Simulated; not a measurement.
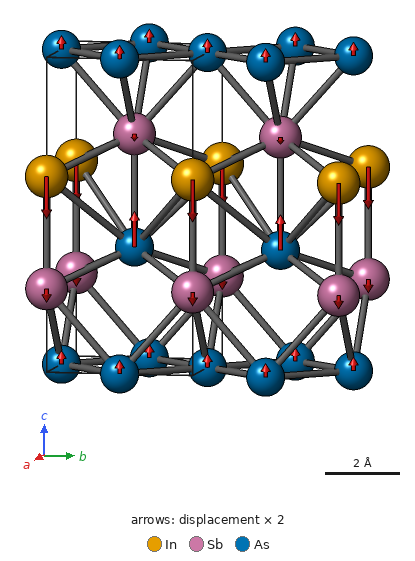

This is a relaxation of crystalline InSb₂As₃ (a generated structure, set up in P4mm) (coarse preliminary run). The starting structure is drawn; red arrows show the displacements (the part carried along by the change of the cell is left out), magnified 2 times.

Style: ball-and-stick. Shown: the cell of the calculation, repeated 1 × 2 × 1 with one cell outlined, slightly off an axis.

All numbers below come from DFT PBE, scalar-relativistic, plane waves, PAW. Settings: plane-wave cutoff 420 eV; k-point mesh 4 × 4 × 2; occupations gaussian; smearing width 0.1 eV; no spin polarisation; cell and atoms relaxed; force threshold 0.04 eV/Å; at most 70 steps.

Question: What did the optimiser do to the structure, and how much energy did it gain?

Answer: Over 14 accepted moves (18 points after the start) the energy falls by 82.3 meV per atom. The largest force component goes from 0.75 to 0.031 eV/Å. The pressure goes from 2.64 to 0.14 GPa. The line search rejected the trial steps at points 3, 10 of the run, counted from 0. The SCF was repeated twice at an unchanged geometry on a basis and grid sized afresh for the cell, which shifted the energy by 3.7 meV per atom at most. The In atom moves most relative to the cell: 0.59 Å along −c. By element the largest moves are In 0.59 Å, As 0.50 Å, Sb 0.20 Å. Cell: a = b 4.043 → 3.827 Å (−5.3 %), c 8.597 → 10.188 Å (+18.5 %). Volume +6.2 %. Some distances before and after: As–Sb 3.035 → 3.547 Å, As–In 3.549 → 3.050 Å, As–Sb 3.017 → 3.271 Å, In–Sb 3.068 → 3.244 Å. Bond angles that change, for instance: In–Sb–In 141.9° → 117.3°, Sb–In–Sb 141.9° → 117.3°, Sb–In–Sb 109.0° → 121.4°. The space group stays P4mm (No. 99). Cost: 2.5 min on 1 thread of Arm Neoverse V2, with other jobs on the host, peak memory 0.41 GiB.

Limits of the set-up: the k-point mesh may be coarse for a cell with partly filled bands.
